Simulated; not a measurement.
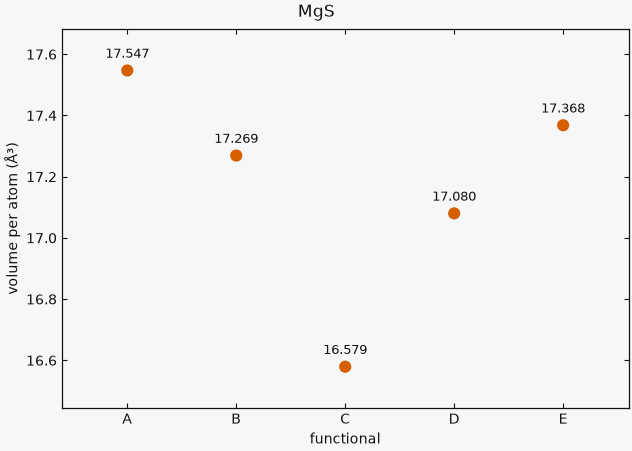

The picture above shows the volume per atom by functional for MgS. The labels are replaced by letters. In alphabetical order the cases are: HSE06; LDA; PBE; PBEsol; r2SCAN.

Calculation: relaxed lattice of one prototype by several density functionals, zero stress, symmetry kept, spin-unpolarised plane waves.

- prototype: CsCl
- atoms in cell: 2
- periodic directions: 3

> Which letter stands for which functional?

A: PBE (17.5 Å³); B: HSE06 (17.3 Å³); C: LDA (16.6 Å³); D: PBEsol (17.1 Å³); E: r2SCAN (17.4 Å³).

Cost: 5 timed runs behind this (inputs of 2 atoms) took 1.6 to 30 s of wall time each (median 2.3 s), on 2 threads (processor not recorded). The program was a development build.
